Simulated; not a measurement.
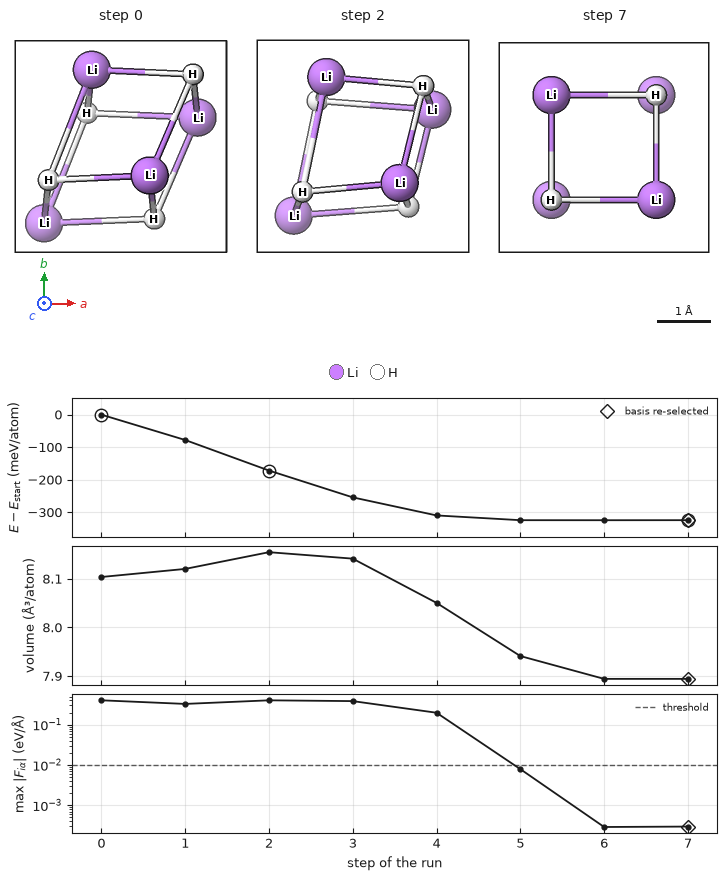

Frames of a relaxation of a crystal of LiH (built on the FeSi-198 type type), marked on the history of the run. A ball-and-stick model of the cell of the calculation, seen along the c axis.

These are results of DFT, PBEsol, plane waves, PAW, not measurements.

Input file:
```yaml
crystal:
  lattice:
    - [4.01723878, 0.0, 0.0]
    - [0.0, 4.01723878, 0.0]
    - [0.0, 0.0, 4.01723878]
  atoms:
    - { symbol: Li, position: [0.86308769, 0.63691231, 0.36308769] }
    - { symbol: Li, position: [0.63691231, 0.36308769, 0.86308769] }
    - { symbol: Li, position: [0.36308769, 0.86308769, 0.63691231] }
    - { symbol: Li, position: [0.13691231, 0.13691231, 0.13691231] }
    - { symbol: H, position: [0.15869827, 0.34130173, 0.65869827] }
    - { symbol: H, position: [0.34130173, 0.65869827, 0.15869827] }
    - { symbol: H, position: [0.65869827, 0.15869827, 0.34130173] }
    - { symbol: H, position: [0.84130173, 0.84130173, 0.84130173] }
kpoints:
  mp_grid: { grid: [6, 6, 6] }
hamiltonian:
  xc: pbesol
scf:
  occupations: { method: fermi_dirac, width: 0.03 }
relax:
  f_tol: 0.01
  cell: {}
  max_steps: 120
output:
  write_density: true
  write_potential: true
  elf: true
  volumetric_format: npy
```

Run as
```bash
dft run input.yaml --threads 4 --pin off --max-ram 4608MiB --backend cpu --events-out ev --progress --plain --runs-dir out
```

> Describe the path.

The largest moves relative to the cell, 0.78 Å, are those of Li1, Li2, Li3 and Li4. Li4 goes along [1 1 1]. Largest moves by element: Li 0.78 Å, H 0.63 Å. The drawn cell changes as follows: a = b = c 4.017 → 3.982 Å (−0.9 %); the volume changes by −2.6 %. Some distances before and after: Li1–H5 2.057 → 3.448 Å, Li1–Li2 2.464 → 2.816 Å, Li1–H6 2.253 → 1.991 Å, Li1–H6 (another image) 2.091 → 1.991 Å. The space group (tolerance 0.01 Å) goes from P2_13 (No. 198) to Fm-3m (No. 225). Over 6 accepted moves (7 points after the start) the energy falls by 324 meV per atom. Largest force component: 0.4 eV/Å at the start, 0.0003 eV/Å at the end. Pressure: 0.23 GPa at the start and −0.04 GPa at the end. At 1 point the geometry stayed and the basis and grid were re-selected for the new cell (energy shift of 0.1 meV per atom at most each time). Energy changes below include the shifts from bases selected anew. From step 0 to 2: H atoms move most (0.39 Å), volume +0.6 %, energy −172 meV per atom. From step 2 to 7: Li atoms move most (0.53 Å), volume −3.2 %, energy −152 meV per atom.

```json
{"step": "0", "E − E(0), meV/atom": "0.00", "largest force component, eV/Å": "0.4026", "pressure, GPa": "0.23", "volume, Å³/atom": "8.104", "note": ""}
{"step": "1", "E − E(0), meV/atom": "-77.85", "largest force component, eV/Å": "0.3275", "pressure, GPa": "0.64", "volume, Å³/atom": "8.120", "note": ""}
{"step": "2", "E − E(0), meV/atom": "-171.64", "largest force component, eV/Å": "0.4022", "pressure, GPa": "1.01", "volume, Å³/atom": "8.155", "note": ""}
{"step": "3", "E − E(0), meV/atom": "-254.01", "largest force component, eV/Å": "0.3845", "pressure, GPa": "0.14", "volume, Å³/atom": "8.142", "note": ""}
{"step": "4", "E − E(0), meV/atom": "-309.49", "largest force component, eV/Å": "0.1978", "pressure, GPa": "-0.52", "volume, Å³/atom": "8.051", "note": ""}
{"step": "5", "E − E(0), meV/atom": "-324.09", "largest force component, eV/Å": "0.0079", "pressure, GPa": "-0.26", "volume, Å³/atom": "7.941", "note": ""}
{"step": "6", "E − E(0), meV/atom": "-324.19", "largest force component, eV/Å": "0.0003", "pressure, GPa": "-0.04", "volume, Å³/atom": "7.894", "note": ""}
{"step": "7", "E − E(0), meV/atom": "-324.05", "largest force component, eV/Å": "0.0003", "pressure, GPa": "-0.04", "volume, Å³/atom": "7.894", "note": "same geometry, new basis"}
```

The PBEsol relaxation behind this (8 atoms in its input) took 6.1 s of wall time on 4 threads of Arm Neoverse V1, with a peak memory of 0.36 GiB. The host was shared, and the program was a development build.
